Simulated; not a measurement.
# Geometry relaxation, with input and output: W (part 1 of 2)

- system: W (11 atoms in the cell)
- method: DFT PBE, scalar-relativistic, plane waves, PAW

The structure was built on a prototype by a generator; it need not be a known phase. The run did not end well. It belongs to a series of runs on one base structure; here: stacking ABCACACBACB.

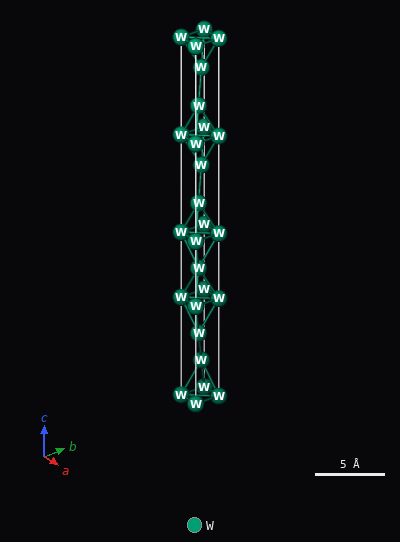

Fig. 1: The structure as given in the input (ball-and-stick view of the cell of the calculation, seen slightly off an axis).

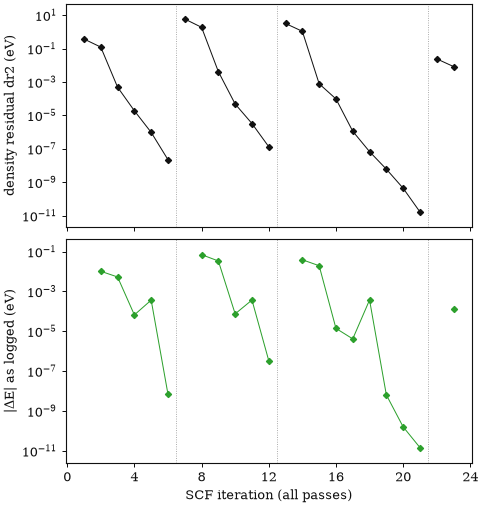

Fig. 2: Convergence of the self-consistent field: density residual dr2 and size of the energy change against the SCF iteration. Dotted lines part the SCF passes that the log prints in full.

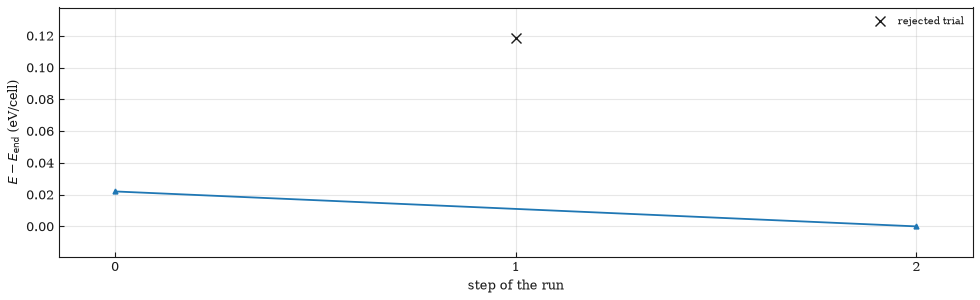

Fig. 3: Progress of the relaxation, step by step (the first geometry is step 0 here and step 1 in the log).

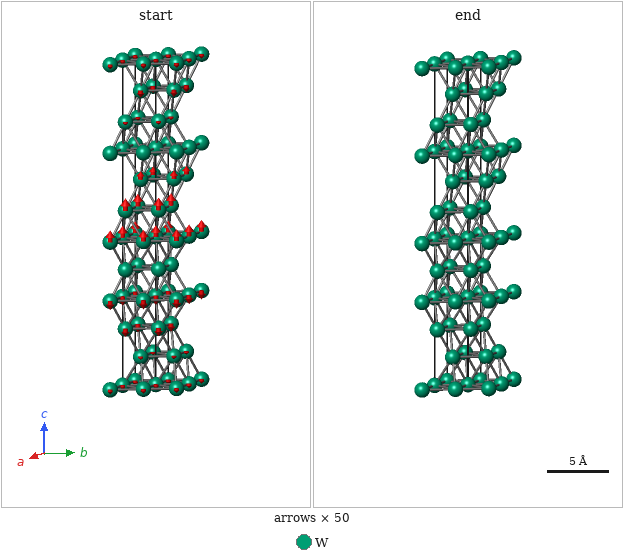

Fig. 4: Before (left) and after (right) the relaxation, at one scale (ball-and-stick view of the cell of the calculation, repeated 2 × 2 × 1, seen slightly off an axis). The red arrows give the displacements (without the part carried along by the change of the cell), magnified 50 times. The run was cut off at its time limit before it had confirmed the relaxation, so the last structure need not be the relaxed one. After 2 geometry steps the energy has fallen by 22.0 meV per cell of the calculation. Largest force component: 0.1 eV/Å at the start, 0.044 eV/Å at the end. Pressure: −0.11 GPa at the start and −0.03 GPa at the end. The line search rejected the trial step at point 1 (counted from 0) and went back. The largest move relative to the cell is that of W7, 0.021 Å. The drawn cell changes as follows: a = b 2.777 → 2.789 Å (+0.5 %), c 27.231 → 26.924 Å (−1.1 %); the volume changes by −0.2 %. Among the contacts that change: W10–W11 2.949 → 2.925 Å, W1–W11 2.949 → 2.933 Å, W10–W10 2.777 → 2.789 Å, W4–W5 2.949 → 2.943 Å. The space group stays P3m1 (No. 156). (Atoms are counted from 1 in the order of the input.)

The input that produced these results follows, with the program's output.

### Input
```yaml
crystal:
  lattice:
    - [2.7765756484, 0.0, 0.0]
    - [-1.3882878242, 2.4045850471, 0.0]
    - [0.0, 0.0, 27.2311185437]
  atoms:
    - { symbol: W, position: [0.0, 0.0, 0.0] }
    - { symbol: W, position: [0.3333333333, 0.6666666667, 0.0909090909] }
    - { symbol: W, position: [0.6666666667, 0.3333333333, 0.1818181818] }
    - { symbol: W, position: [0.0, 0.0, 0.2727272727] }
    - { symbol: W, position: [0.6666666667, 0.3333333333, 0.3636363636] }
    - { symbol: W, position: [0.0, 0.0, 0.4545454545] }
    - { symbol: W, position: [0.6666666667, 0.3333333333, 0.5454545455] }
    - { symbol: W, position: [0.3333333333, 0.6666666667, 0.6363636364] }
    - { symbol: W, position: [0.0, 0.0, 0.7272727273] }
    - { symbol: W, position: [0.6666666667, 0.3333333333, 0.8181818182] }
    - { symbol: W, position: [0.3333333333, 0.6666666667, 0.9090909091] }
basis:
  ecutwfc: 420
kpoints:
  mp_grid: { grid: [18, 18, 2] }
hamiltonian:
  xc: pbe
scf:
  occupations: { method: gaussian, width: 0.1 }
output:
  forces: true
  stress: true
  eigenvalues: true
  populations: true
relax:
  adjacent_minimum: "off"
  f_tol: 0.01
  max_steps: 45
  cell: { stress_tol: 0.05 }
```

Launched with:
```bash
dft run input.yaml --threads 1 --pin off --max-ram 2560MiB --backend cpu --events-out ev --progress --plain --runs-dir out
```

### Output
```
Engine: dft, x86_64-unknown-linux-gnu
Pseudopotentials: kind: paw
Pseudopotential: W, paw, valence charge 14, recommended cutoff 420 eV (normal), W.paw
Functional definition: PBE
  parameter kappa = 0.804
  parameter beta = 0.06672455060314922
  exchange = pbe_x(kappa = kappa, mu = beta*pi^2/3)
  correlation = pbe_c(beta = beta)
Crystal: 11 atoms, lattice volume = 181.809 Å³
Basis set: ecut = 420 eV, 3619 PW (Γ), exchange–correlation on 40×40×384 points (8 copies of the dense FFT grid, shifted against one another)
Bands: 93, of which v1, the nominal top of the filled ones, is band 77 counted from 1 (76 counted from 0)
Symmetry: 6 space group operations
Space group: P3m1 (ITA 156), of the structure as read, at distance tolerance 5.7e-5 Å
k-points: 74 of 648 (time reversal used)
Non-local potential: W, projectors of the file, l = 0: 3, l = 1: 2, l = 2: 2, l = 3: 1
PAW form: soft (Blöchl's): semilocal exchange-correlation on the pseudo side does not see the compensation charge
PAW one-centre angular grid: W, 590 points (default); XC on 64 Gauss nodes
Initial density: superposition of atomic densities (neutral atoms: chi_scale 0, normalization atom), corrected by the library's trained network
Initial wavefunctions: pseudopotential atomic-orbital guess
Functional: x = pbe(κ = 0.804, μ = 0.2195149727645171), c = pbe(β = 0.06672455060314922)
SCF iter   1: F=—  HF=-114227.819049 eV  |F-HF|=—  |Δ(HF+E_count)|=         —  Δρ=5.87e-3  dr2=3.74e-1  ethr=1.77e-3  ⟨swp⟩=4.3  Hψ=25046  notcnv=0  defer=14
preconditioner: auto → Kerker (q_TF=auto, 2.654 Å⁻¹)  [metal: Δε(μ)=0.002 eV  Ē_g=4.638 eV  σ=0.100 eV  W_gap=0.01  n_scr=52 (ndim 8)  ℏωp=22.4 eV  f_vac=0.000  D(μ)=9.44/eV (n_scr^D=104)]
SCF iter   2: F=—  HF=-114227.808763 eV  |F-HF|=—  |Δ(HF+E_count)|=   1.03e-2  Δρ=3.54e-3  dr2=1.23e-1  ethr=2.43e-4  ⟨swp⟩=1.0  Hψ=7918  notcnv=0  defer=20
SCF iter   3: F=—  HF=-114227.803428 eV  |F-HF|=—  |Δ(HF+E_count)|=   5.34e-3  Δρ=4.53e-4  dr2=4.92e-4  ethr=7.97e-5  ⟨swp⟩=1.0  Hψ=6399  notcnv=0  defer=20
SCF iter   4: F=—  HF=-114227.803361 eV  |F-HF|=—  |Δ(HF+E_count)|=   6.66e-5  Δρ=9.97e-5  dr2=1.90e-5  ethr=3.20e-7  ⟨swp⟩=2.0  Hψ=8755  notcnv=0  defer=20
SCF iter   5: F=—  HF=-114227.803729 eV  |F-HF|=—  |Δ(HF+E_count)|=   3.68e-4  Δρ=1.64e-5  dr2=9.69e-7  ethr=1.24e-8  ⟨swp⟩=2.0  Hψ=8889  notcnv=0  defer=20
SCF iter   6: F=-114227.803729 eV  HF=-114227.803729 eV  |F-HF|=8.93e-9  |Δ(HF+E_count)|=   6.96e-9  Δρ=3.56e-6  dr2=2.25e-8  ethr=6.49e-11  ⟨swp⟩=9.6  Hψ=26332  notcnv=0
SCF 1 converged in 6 iterations: F = -114227.803729 eV  dr2 = 2.25e-8
  greatest PAW one-centre occupation: 1.000 electrons in one spin orbital (limit 2), on the W atom at site 0 (counted from 0), in its partial waves of l = 0
relax step   1: F+E_penalty+E_count = -114227.80372919 eV  Δ(F+E_penalty+E_count) = +0.000e0 eV  max|allowed force component| = 1.034e-1 eV/Å  Δτ_max = 0.0000 Å  P = -0.110 GPa  Ω = 181.809 Å³  (6 SCF iters, dr2 threshold 1.00e-7 eV, accepted)
Crystal: 11 atoms, lattice volume = 179.092 Å³
Basis set: ecut = 420 eV, 3533 PW (Γ), exchange–correlation on 40×40×384 points (8 copies of the dense FFT grid, shifted against one another)
Initial density: handed on by an earlier stage of this run
Initial wavefunctions: those handed on with the density
SCF iter   1: F=—  HF=-114227.810883 eV  |F-HF|=—  |Δ(HF+E_count)|=         —  Δρ=1.33e-2  dr2=5.89e0  ethr=3.10e-3  ⟨swp⟩=10.1  Hψ=29420  notcnv=0  defer=13
preconditioner: auto → Kerker (q_TF=auto, 2.661 Å⁻¹)  [metal: Δε(μ)=0.008 eV  Ē_g=4.698 eV  σ=0.100 eV  W_gap=0.05  n_scr=52 (ndim 8)  ℏωp=22.5 eV  f_vac=0.000  D(μ)=11.12/eV (n_scr^D=130)]
SCF iter   2: F=—  HF=-114227.740539 eV  |F-HF|=—  |Δ(HF+E_count)|=   7.03e-2  Δρ=7.42e-3  dr2=1.88e0  ethr=3.10e-3  ⟨swp⟩=1.0  Hψ=7918  notcnv=0  defer=15
SCF iter   3: F=—  HF=-114227.706658 eV  |F-HF|=—  |Δ(HF+E_count)|=   3.39e-2  Δρ=7.71e-4  dr2=4.17e-3  ethr=1.22e-3  ⟨swp⟩=1.1  Hψ=6419  notcnv=0  defer=35
SCF iter   4: F=—  HF=-114227.706583 eV  |F-HF|=—  |Δ(HF+E_count)|=   7.51e-5  Δρ=1.38e-4  dr2=4.82e-5  ethr=2.71e-6  ⟨swp⟩=2.1  Hψ=7653  notcnv=0  defer=40
SCF iter   5: F=—  HF=-114227.706954 eV  |F-HF|=—  |Δ(HF+E_count)|=   3.71e-4  Δρ=4.35e-5  dr2=3.28e-6  ethr=3.13e-8  ⟨swp⟩=1.9  Hψ=8787  notcnv=0  defer=74
SCF iter   6: F=-114227.706954 eV  HF=-114227.706954 eV  |F-HF|=8.44e-8  |Δ(HF+E_count)|=   3.36e-7  Δρ=6.97e-6  dr2=1.34e-7  ethr=7.14e-10  ⟨swp⟩=13.8  Hψ=30124  notcnv=0
the search or the solves at the SCF's close seem to have found levels that the self-consistency loop had missed (the run counts 6). By its estimate they hold under 1e-12 electrons; where the run keeps them, the occupations were computed again with them
SCF 2 converged in 6 iterations: F = -114227.706954 eV  dr2 = 1.34e-7
  greatest PAW one-centre occupation: 1.000 electrons in one spin orbital (limit 2), on the W atom at site 4 (counted from 0), in its partial waves of l = 0
relax step   2: F+E_penalty+E_count = -114227.70695365 eV  Δ(F+E_penalty+E_count) = +9.678e-2 eV  max|allowed force component| = 6.241e-1 eV/Å  Δτ_max = 0.0791 Å  P = +3.300 GPa  Ω = 179.092 Å³  energy of the carried Pulay correction = +1.120e-3 eV  (6 SCF iters, dr2 threshold 1.10e-6 eV, rejected (line search))
Crystal: 11 atoms, lattice volume = 181.412 Å³
Basis set: ecut = 420 eV, 3593 PW (Γ), exchange–correlation on 40×40×384 points (8 copies of the dense FFT grid, shifted against one another)
iter 1 solved again at ethr=2.06e-3 eV; its pass at ethr=3.10e-3 eV (dr2=3.18e0 eV) is discarded
SCF iter   1: F=—  HF=-114227.883882 eV  |F-HF|=—  |Δ(HF+E_count)|=         —  Δρ=9.41e-3  dr2=3.18e0  ethr=2.06e-3  ⟨swp⟩=1.3  Hψ=34029  notcnv=0  defer=1
preconditioner: auto → Kerker (q_TF=auto, 2.655 Å⁻¹)  [metal: Δε(μ)=0.003 eV  Ē_g=4.648 eV  σ=0.100 eV  W_gap=0.02  n_scr=52 (ndim 8)  ℏωp=22.4 eV  f_vac=0.000  D(μ)=10.64/eV (n_scr^D=128)]
SCF iter   2: F=—  HF=-114227.844992 eV  |F-HF|=—  |Δ(HF+E_count)|=   3.89e-2  Δρ=5.32e-3  dr2=1.08e0  ethr=2.06e-3  ⟨swp⟩=1.0  Hψ=6896  notcnv=0
SCF iter   3: F=—  HF=-114227.825345 eV  |F-HF|=—  |Δ(HF+E_count)|=   1.96e-2  Δρ=5.65e-4  dr2=7.85e-4  ethr=7.03e-4  ⟨swp⟩=1.0  Hψ=6875  notcnv=0  defer=1
SCF iter   4: F=—  HF=-114227.825359 eV  |F-HF|=—  |Δ(HF+E_count)|=   1.40e-5  Δρ=1.07e-4  dr2=9.73e-5  ethr=5.10e-7  ⟨swp⟩=2.0  Hψ=9368  notcnv=0  defer=1
SCF iter   5: F=—  HF=-114227.825355 eV  |F-HF|=—  |Δ(HF+E_count)|=   4.17e-6  Δρ=2.18e-5  dr2=1.13e-6  ethr=6.32e-8  ⟨swp⟩=1.0  Hψ=6874  notcnv=0  defer=1
SCF iter   6: F=—  HF=-114227.825728 eV  |F-HF|=—  |Δ(HF+E_count)|=   3.73e-4  Δρ=5.33e-6  dr2=6.81e-8  ethr=7.33e-10  ⟨swp⟩=2.1  Hψ=9427  notcnv=0  defer=1
SCF iter   7: F=—  HF=-114227.825728 eV  |F-HF|=—  |Δ(HF+E_count)|=   6.42e-9  Δρ=8.38e-7  dr2=6.10e-9  ethr=4.42e-11  ⟨swp⟩=2.5  Hψ=9893  notcnv=0  defer=2
SCF iter   8: F=—  HF=-114227.825728 eV  |F-HF|=—  |Δ(HF+E_count)|=  1.60e-10  Δρ=1.70e-7  dr2=4.40e-10  ethr=3.96e-12  ⟨swp⟩=1.1  Hψ=6897  notcnv=0  defer=2
SCF iter   9: F=-114227.825728 eV  HF=-114227.825728 eV  |F-HF|=2.91e-11  |Δ(HF+E_count)|=  1.46e-11  Δρ=3.69e-8  dr2=1.68e-11  ethr=1.00e-12  ⟨swp⟩=11.1  Hψ=25542  notcnv=0
SCF 3 converged in 9 iterations: F = -114227.825728 eV  dr2 = 1.68e-11
relax step   3: F+E_penalty+E_count = -114227.82572782 eV  Δ(F+E_penalty+E_count) = -2.200e-2 eV  max|allowed force component| = 4.417e-2 eV/Å  Δτ_max = 0.0211 Å  P = -0.029 GPa  Ω = 181.412 Å³  energy of the carried Pulay correction = +1.626e-4 eV  (9 SCF iters, accepted)
Crystal: 11 atoms, lattice volume = 181.448 Å³
Basis set: ecut = 420 eV, 3607 PW (Γ), exchange–correlation on 40×40×384 points (8 copies of the dense FFT grid, shifted against one another)
iter 1 solved again at ethr=1.59e-5 eV; its pass at ethr=3.10e-3 eV (dr2=2.44e-2 eV) is discarded
```

The PBE cell relaxation behind this (11 atoms in its input) was stopped at its time limit after 13 min of wall time on one thread of AMD EPYC (Zen 3), with a peak memory of 1.1 GiB. The host was shared with other jobs. The program was a development build.
